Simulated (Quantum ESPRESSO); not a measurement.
# TaN(001), 4 layers against a metal electrode, stepped through the charge of the slab, part 2 of 4

Wanted: a table for TaN(001), 4 layers against a metal electrode against the charge of the slab, and what can be fitted to it.

Quantum ESPRESSO 7.5; plane-wave DFT, PBE, GBRV ultrasoft pseudopotentials.

So far. Step 2 (Relaxing cell and ions of the reference):  The last row is no step: it is a fresh SCF in the final cell with a new plane-wave basis, +0 meV from the row before.

### Step 3. Relaxing the ions of the reference

What the set-up leaves free in this member is relaxed.

System of this step: TaN(001), 4 layers. The cell holds 8 atoms: 4 Ta and 4 N. Its edges and angles: a = 3.121 Å, b = 3.121 Å, c = 21.628 Å, α = 90.0°, β = 90.0°, γ = 90.0°. It derives from TaN. Vacuum lies along c.

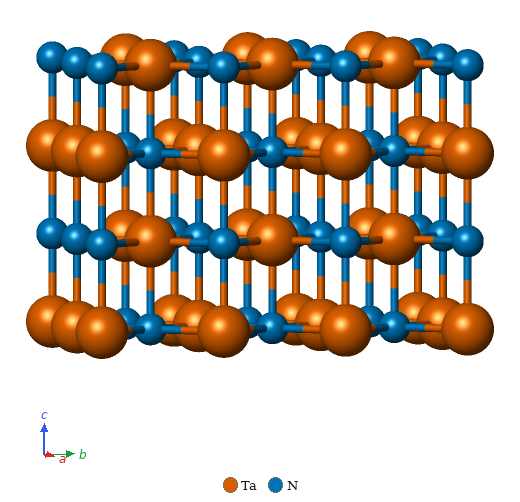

The cell of this step (tantalum orange, nitrogen blue). 2×3×1 cells are drawn. Some periodic images of atoms are drawn too.

ref.relax.in reads:

```
&control
  prefix = 'ref.relax'
  outdir = './out'
  pseudo_dir = './pseudo'
  nstep = 40
  forc_conv_thr = 0.001
  calculation = 'relax'
/
&system
  ibrav = 0
  nat = 8
  ntyp = 2
  ecutwfc = 40
  ecutrho = 200
  occupations = 'smearing'
  smearing = 'mv'
  degauss = 0.02
/
&electrons
  conv_thr = 1e-08
  mixing_beta = 0.4
  electron_maxstep = 120
  mixing_mode = 'local-TF'
/
&ions
/
ATOMIC_SPECIES
  Ta  180.9479  ta_pbe_v1.uspp.F.UPF
  N   14.0070  n_pbe_v1.2.uspp.F.UPF
CELL_PARAMETERS angstrom
  3.12077658300000 0.00000000000000 0.00000000000000
  0.00000000000000 3.12077658300000 0.00000000000000
  0.00000000000000 0.00000000000000 21.62814510026471
ATOMIC_POSITIONS crystal
  Ta  0.000000000000 0.000000000000 0.346740638003
  N   0.500000000000 0.500000000000 0.346740638003
  Ta  0.500000000000 0.500000000000 0.448913546001
  N   0.000000000000 0.000000000000 0.448913546001
  Ta  0.000000000000 0.000000000000 0.551086453999
  N   0.500000000000 0.500000000000 0.551086453999
  Ta  0.500000000000 0.500000000000 0.653259361997
  N   0.000000000000 0.000000000000 0.653259361997
K_POINTS automatic
  10 10 1 0 0 0
```

Command:

```
$ OMP_NUM_THREADS=1 mpirun -n 4 pw.x -nk 4 -in ref.relax.in > ref.relax.out
```

What it wrote:

```text
[banner, memory and clock lines left out]
Program PWSCF v.7.5 starts

          URL

     Message from routine setup:
     using ibrav=0 with symmetry is DISCOURAGED, use correct ibrav instead

     G-vector sticks info

     bravais-lattice index     =            0
     lattice parameter (alat)  =       5.8974  a.u.
     unit-cell volume          =    1421.4816 (a.u.)^3
     number of atoms/cell      =            8
     number of atomic types    =            2
     number of electrons       =        72.00
     number of Kohn-Sham states=           43
     kinetic-energy cutoff     =      40.0000  Ry
     charge density cutoff     =     200.0000  Ry
     scf convergence threshold =      1.0E-08
     mixing beta               =       0.4000
     number of iterations used =            8  local-TF  mixing
     energy convergence thresh.=      1.0E-04
     force convergence thresh. =      1.0E-03
     Exchange-correlation= SLA  PW   PBE  PBE
                           (   1   4   3   4   0   0   0)
     nstep                     =           40

     celldm(1)=   5.897413  celldm(2)=   0.000000  celldm(3)=   0.000000
     celldm(4)=   0.000000  celldm(5)=   0.000000  celldm(6)=   0.000000

     crystal axes: (cart. coord. in units of alat)
               a(1) = (   1.000000   0.000000   0.000000 )
               a(2) = (   0.000000   1.000000   0.000000 )
               a(3) = (   0.000000   0.000000   6.930373 )

     reciprocal axes: (cart. coord. in units 2 pi/alat)
               b(1) = (  1.000000  0.000000  0.000000 )
               b(2) = (  0.000000  1.000000  0.000000 )
               b(3) = (  0.000000  0.000000  0.144292 )

     PseudoPot. # 1 for Ta read from file:
     ./pseudo/ta_pbe_v1.uspp.F.UPF
     Pseudo is Ultrasoft + core correction, Zval = 13.0
     Generated by new atomic code, or converted to UPF format
     Using radial grid of  921 points,  7 beta functions with:
                l(1) =   0
                l(2) =   0
                l(3) =   1
                l(4) =   1
                l(5) =   2
                l(6) =   2
                l(7) =   3
     Q(r) pseudized with  6 coefficients,  rinner =    1.300   1.300   1.300
                                                       1.300   1.300   1.300
                                                       1.300

     PseudoPot. # 2 for N  read from file:
     ./pseudo/n_pbe_v1.2.uspp.F.UPF
     Pseudo is Ultrasoft + core correction, Zval =  5.0
     Generated by new atomic code, or converted to UPF format
     Using radial grid of  729 points,  4 beta functions with:
                l(1) =   0
                l(2) =   0
                l(3) =   1
                l(4) =   1
     Q(r) pseudized with  8 coefficients,  rinner =    0.900   0.900   0.900

     atomic species   valence    mass     pseudopotential
     Ta               13.00   180.94790     Ta( 1.00)
     N                 5.00    14.00700     N ( 1.00)

     16 Sym. Ops., with inversion, found ( 8 have fractional translation)

   Cartesian axes

     site n.     atom                  positions (alat units)
         1        Ta     tau(   1) = (   0.0000000   0.0000000   2.4030419  )
         2        N      tau(   2) = (   0.5000000   0.5000000   2.4030419  )
         3        Ta     tau(   3) = (   0.5000000   0.5000000   3.1111382  )
         4        N      tau(   4) = (   0.0000000   0.0000000   3.1111382  )
         5        Ta     tau(   5) = (   0.0000000   0.0000000   3.8192346  )
         6        N      tau(   6) = (   0.5000000   0.5000000   3.8192346  )
         7        Ta     tau(   7) = (   0.5000000   0.5000000   4.5273309  )
         8        N      tau(   8) = (   0.0000000   0.0000000   4.5273309  )

     number of k points=    21  Marzari-Vanderbilt smearing, width (Ry)=  0.0200
                       cart. coord. in units 2pi/alat
        k(    1) = (   0.0000000   0.0000000   0.0000000), wk =   0.0200000
        k(    2) = (   0.0000000   0.1000000   0.0000000), wk =   0.0800000
        k(    3) = (   0.0000000   0.2000000   0.0000000), wk =   0.0800000
        k(    4) = (   0.0000000   0.3000000   0.0000000), wk =   0.0800000
        k(    5) = (   0.0000000   0.4000000   0.0000000), wk =   0.0800000
        k(    6) = (   0.0000000  -0.5000000   0.0000000), wk =   0.0400000
        k(    7) = (   0.1000000   0.1000000   0.0000000), wk =   0.0800000
        k(    8) = (   0.1000000   0.2000000   0.0000000), wk =   0.1600000
        k(    9) = (   0.1000000   0.3000000   0.0000000), wk =   0.1600000
        k(   10) = (   0.1000000   0.4000000   0.0000000), wk =   0.1600000
        k(   11) = (   0.1000000  -0.5000000   0.0000000), wk =   0.0800000
        k(   12) = (   0.2000000   0.2000000   0.0000000), wk =   0.0800000
        k(   13) = (   0.2000000   0.3000000   0.0000000), wk =   0.1600000
        k(   14) = (   0.2000000   0.4000000   0.0000000), wk =   0.1600000
        k(   15) = (   0.2000000  -0.5000000   0.0000000), wk =   0.0800000
        k(   16) = (   0.3000000   0.3000000   0.0000000), wk =   0.0800000
        k(   17) = (   0.3000000   0.4000000   0.0000000), wk =   0.1600000
        k(   18) = (   0.3000000  -0.5000000   0.0000000), wk =   0.0800000
        k(   19) = (   0.4000000   0.4000000   0.0000000), wk =   0.0800000
        k(   20) = (   0.4000000  -0.5000000   0.0000000), wk =   0.0800000
        k(   21) = (  -0.5000000  -0.5000000   0.0000000), wk =   0.0200000

     Dense  grid:    67999 G-vectors     FFT dimensions: (  30,  30, 192)

     Smooth grid:    48521 G-vectors     FFT dimensions: (  24,  24, 180)

     Initial potential from superposition of free atoms

     starting charge      71.9955, renormalised to      72.0000

     negative rho (up, down):  3.701E-01 0.000E+00
     Starting wfcs are   68 randomized atomic wfcs

     per-process dynamical memory:    89.3 Mb

     Self-consistent Calculation

     iteration #  1     ecut=    40.00 Ry     beta= 0.40
     Davidson diagonalization with overlap
     ethr =  1.00E-02,  avg # of iterations =  2.0

     negative rho (up, down):  3.693E-01 0.000E+00

     total energy              =    -648.42571043 Ry
     estimated scf accuracy    <       3.22517574 Ry

     iteration #  2     ecut=    40.00 Ry     beta= 0.40
     Davidson diagonalization with overlap
     ethr =  4.48E-03,  avg # of iterations =  1.3

     negative rho (up, down):  3.729E-01 0.000E+00

     total energy              =    -648.25149462 Ry
     estimated scf accuracy    <       1.01977937 Ry

     iteration #  3     ecut=    40.00 Ry     beta= 0.40
     Davidson diagonalization with overlap
[...]
Total force =     0.009162     Total SCF correction =     0.000029
     Energy error            =      1.3E-04 Ry
     Gradient error          =      4.5E-03 Ry/Bohr

     number of scf cycles    =   9
     number of bfgs steps    =   8

     energy             old  =    -648.5011145773 Ry
     energy             new  =    -648.5012414149 Ry

     CASE: energy            _new < energy            _old

     new trust radius        =       0.0110715808 bohr
     new conv_thr            =       0.0000000001 Ry

ATOMIC_POSITIONS (crystal)
Ta               0.0000000000        0.0000000000        0.3530038589
N                0.5000000000        0.5000000000        0.3371207106
Ta               0.5000000000        0.5000000000        0.4434646829
N                0.0000000000        0.0000000000        0.4521014210
Ta               0.0000000000        0.0000000000        0.5565353171
N                0.5000000000        0.5000000000        0.5478985790
Ta               0.5000000000        0.5000000000        0.6469961411
N                0.0000000000        0.0000000000        0.6628792894

     XML data file
     NEW-OLD atomic charge density approx. for the potential

     negative rho (up, down):  3.890E-01 0.000E+00

     per-process dynamical memory:   103.2 Mb

     Self-consistent Calculation

     iteration #  1     ecut=    40.00 Ry     beta= 0.40
     Davidson diagonalization with overlap
     ethr =  1.00E-06,  avg # of iterations =  4.3

     Threshold (ethr) on eigenvalues was too large:
     Diagonalizing with lowered threshold

     Davidson diagonalization with overlap
     ethr =  9.67E-08,  avg # of iterations =  3.2

     negative rho (up, down):  3.890E-01 0.000E+00

     total energy              =    -648.50136589 Ry
     estimated scf accuracy    <       0.00009125 Ry

     iteration #  2     ecut=    40.00 Ry     beta= 0.40
     Davidson diagonalization with overlap
     ethr =  1.27E-07,  avg # of iterations =  1.3

     negative rho (up, down):  3.890E-01 0.000E+00

     total energy              =    -648.50135890 Ry
     estimated scf accuracy    <       0.00003956 Ry

     iteration #  3     ecut=    40.00 Ry     beta= 0.40
     Davidson diagonalization with overlap
     ethr =  5.49E-08,  avg # of iterations =  4.5

     negative rho (up, down):  3.890E-01 0.000E+00

     total energy              =    -648.50136431 Ry
     estimated scf accuracy    <       0.00000658 Ry

     iteration #  4     ecut=    40.00 Ry     beta= 0.40
     Davidson diagonalization with overlap
     ethr =  9.14E-09,  avg # of iterations =  1.9

     negative rho (up, down):  3.890E-01 0.000E+00

     total energy              =    -648.50136393 Ry
     estimated scf accuracy    <       0.00000264 Ry

     iteration #  5     ecut=    40.00 Ry     beta= 0.40
     Davidson diagonalization with overlap
     ethr =  3.67E-09,  avg # of iterations =  4.4

     negative rho (up, down):  3.890E-01 0.000E+00

     total energy              =    -648.50136436 Ry
     estimated scf accuracy    <       0.00000112 Ry

     iteration #  6     ecut=    40.00 Ry     beta= 0.40
     Davidson diagonalization with overlap
     ethr =  1.56E-09,  avg # of iterations =  1.0

     negative rho (up, down):  3.890E-01 0.000E+00

     total energy              =    -648.50136421 Ry
     estimated scf accuracy    <       0.00000059 Ry

     iteration #  7     ecut=    40.00 Ry     beta= 0.40
     Davidson diagonalization with overlap
     ethr =  8.15E-10,  avg # of iterations =  4.3

     negative rho (up, down):  3.890E-01 0.000E+00

     total energy              =    -648.50136433 Ry
     estimated scf accuracy    <       0.00000025 Ry

     iteration #  8     ecut=    40.00 Ry     beta= 0.40
     Davidson diagonalization with overlap
     ethr =  3.46E-10,  avg # of iterations =  1.1

     negative rho (up, down):  3.890E-01 0.000E+00

     total energy              =    -648.50136431 Ry
     estimated scf accuracy    <       0.00000017 Ry

     iteration #  9     ecut=    40.00 Ry     beta= 0.40
     Davidson diagonalization with overlap
     ethr =  2.31E-10,  avg # of iterations =  2.4

     negative rho (up, down):  3.890E-01 0.000E+00

     total energy              =    -648.50136431 Ry
     estimated scf accuracy    <       0.00000002 Ry

     iteration # 10     ecut=    40.00 Ry     beta= 0.40
     Davidson diagonalization with overlap
     ethr =  3.19E-11,  avg # of iterations =  2.9

     negative rho (up, down):  3.890E-01 0.000E+00

     total energy              =    -648.50136430 Ry
     estimated scf accuracy    <       0.00000004 Ry

     iteration # 11     ecut=    40.00 Ry     beta= 0.40
     Davidson diagonalization with overlap
     ethr =  3.19E-11,  avg # of iterations =  4.3

     negative rho (up, down):  3.890E-01 0.000E+00

     total energy              =    -648.50136430 Ry
     estimated scf accuracy    <          8.8E-09 Ry

     iteration # 12     ecut=    40.00 Ry     beta= 0.40
     Davidson diagonalization with overlap
     ethr =  1.22E-11,  avg # of iterations =  1.8

     negative rho (up, down):  3.890E-01 0.000E+00

     total energy              =    -648.50136430 Ry
     estimated scf accuracy    <          2.4E-09 Ry

     iteration # 13     ecut=    40.00 Ry     beta= 0.40
     Davidson diagonalization with overlap
     ethr =  3.32E-12,  avg # of iterations =  4.5

     negative rho (up, down):  3.890E-01 0.000E+00

     total energy              =    -648.50136430 Ry
     estimated scf accuracy    <          9.4E-10 Ry

     iteration # 14     ecut=    40.00 Ry     beta= 0.40
     Davidson diagonalization with overlap
     ethr =  1.31E-12,  avg # of iterations =  3.5

     negative rho (up, down):  3.890E-01 0.000E+00

     End of self-consistent calculation

          k = 0.0000 0.0000 0.0000 (  6063 PWs)   bands (ev):

   -62.5087 -62.5035 -62.4334 -62.4215 -29.3437 -29.2646 -28.9927 -28.9927
   -28.9476 -28.9476 -28.8963 -28.7270 -28.7112 -28.7112 -28.6852 -28.6852
   -11.3407 -10.5551  -9.6996  -9.6018  -0.9189   0.5052   1.6087   1.8220
     1.8347   1.9356   1.9356   2.3378   2.6781   2.6781   3.5064   3.5064
     3.5321   3.5321   4.2758   4.9247   5.5066   5.5066   6.7034   6.8396
     6.8396   7.2090   7.5363

          k = 0.0000 0.1000 0.0000 (  6040 PWs)   bands (ev):

   -62.5052 -62.5004 -62.4331 -62.4216 -29.3340 -29.2782 -29.0567 -29.0280
   -28.9806 -28.9370 -28.8278 -28.7829 -28.7266 -28.7113 -28.6871 -28.6867
   -11.1948 -10.4275  -9.5753  -9.4780  -0.9353   0.1722   1.1644   1.3824
     1.6062   1.6850   1.7807   2.1859   2.2034   2.5183   3.0796   3.1110
     3.3768   3.6743   4.8927   5.4329   5.5267   5.5695   6.6369   6.8027
     6.9389   8.0347   8.0825

          k = 0.0000 0.2000 0.0000 (  6042 PWs)   bands (ev):

   -62.4957 -62.4921 -62.4326 -62.4224 -29.3306 -29.3137 -29.2130 -29.1148
   -28.9472 -28.9087 -28.8546 -28.8297 -28.7744 -28.7131 -28.6940 -28.6853
   -10.7916 -10.0856  -9.2318  -9.1383  -1.0292  -0.7820   0.3394   0.5280
     0.9029   0.9463   1.2845   1.4532   1.6769   1.9652   2.2327   2.2665
     4.1978   4.5608   5.5493   5.8334   6.0796   6.4134   6.6610   7.0261
     7.2197   8.4369   9.1528

          k = 0.0000 0.3000 0.0000 (  6062 PWs)   bands (ev):

   -62.4828 -62.4808 -62.4328 -62.4248 -29.4193 -29.3675 -29.3094 -29.2257
   -28.9163 -28.8998 -28.8890 -28.8693 -28.7568 -28.7201 -28.7091 -28.7086
   -10.2290  -9.6507  -8.7573  -8.6772  -1.8193  -1.4533  -0.6651  -0.3697
     0.1691   0.2245   0.4460   0.8468   1.4494   1.4767   1.5136   1.6826
     5.3700   5.7708   6.1616   6.3219   6.9526   7.3987   7.4456   7.6123
     7.7423   8.6820   9.1314

          k = 0.0000 0.4000 0.0000 (  6034 PWs)   bands (ev):

   -62.4706 -62.4701 -62.4338 -62.4290 -29.4985 -29.4786 -29.3437 -29.3224
   -28.9312 -28.8904 -28.8493 -28.8305 -28.7586 -28.7446 -28.7339 -28.7305
    -9.6644  -9.3198  -8.3070  -8.2581  -2.5461  -2.2370  -1.3153  -1.1922
    -0.2213  -0.1194  -0.0737   0.3904   0.9318   0.9468   1.
[key lines of the parts left out:]
the Fermi energy is     6.8234 ev
convergence has been achieved in  14 iterations
```

Elapsed: 19 min, on 4 MPI ranks of Arm Neoverse N1, shared host; peak memory 0.83 GiB; 76 min of CPU time.

Step by step:

```tsv
step	energy less that of the first step (eV)	largest force (eV/Å)
1	0.0000	2.1568
2	-0.2973	1.5828
3	-0.5126	0.9819
4	-0.6269	1.1780
5	-0.6815	0.8759
6	-0.7239	0.5828
7	-0.7595	0.1916
8	-0.7661	0.1625
9	-0.7678	0.1155
10	-0.7695	0.0946
11	-0.7706	0.0518
12	-0.7709	0.0448
13	-0.7711	0.0320
14	-0.7713	0.0129
```

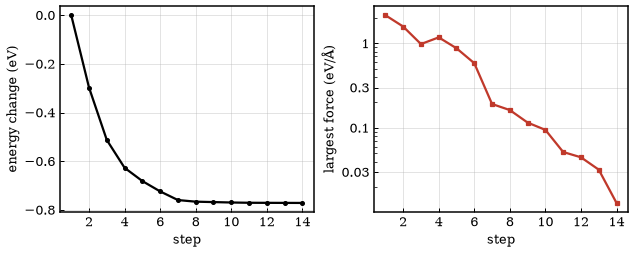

Energy and largest force along the relaxation.

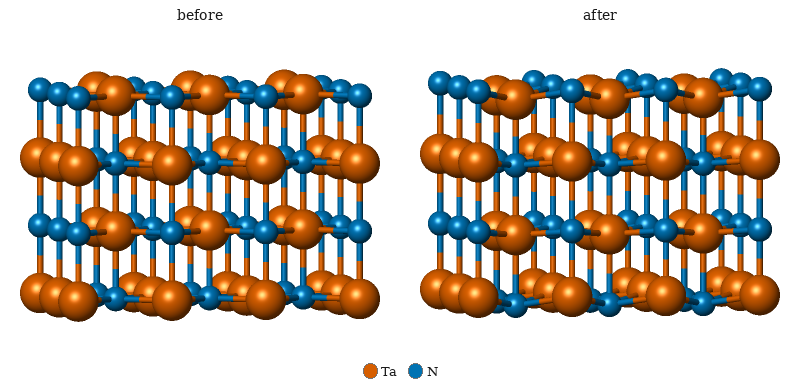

Before and after, at one scale.

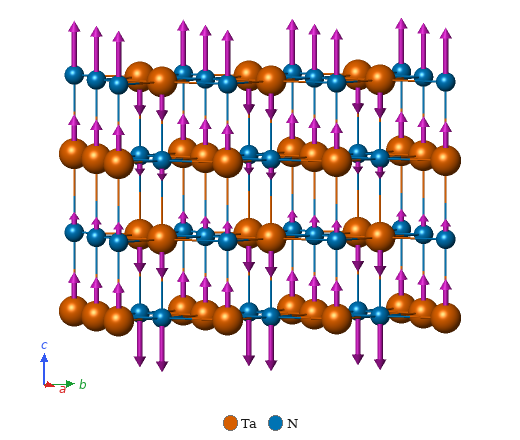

Displacements in the relaxation, exaggerated; the longest in the cell stands for 0.22 Å. 2×3×1 cells are drawn. Some periodic images of atoms are drawn too.

The atoms that moved most (Å):

```tsv
atom	dx	dy	dz	length
N2	0.000	0.000	-0.217	0.217
N8	0.000	0.000	0.217	0.217
Ta3	0.000	0.000	-0.126	0.126
Ta5	0.000	0.000	0.126	0.126
Ta1	0.000	0.000	0.125	0.125
Ta7	0.000	0.000	-0.125	0.125
N6	0.000	0.000	-0.059	0.059
N4	0.000	0.000	0.059	0.059
```

The relaxation lowers the energy by 96 meV an atom.

This step gave:

| Property | Result |
| --- | --- |
| free energy | -8823.3124 eV |
| Fermi energy | 6.814 eV |

(Part 2 of 4 ends here.)

[Logs are printed without paths, hosts, clocks, repeated set-up lines and the standing remarks that a program may print on its own settings, such as how far it seeks lower states.]

[Hosts, paths, dates, database ids (printed as entryN), source tags and the programs' standing remarks are cut or masked in the printed files.]

[Maps of the electrostatic potential energy from the unnamed code leave out the sawtooth potential of an applied field or a dipole correction, so their vacuum need not be flat; planar profiles and work functions include it.]
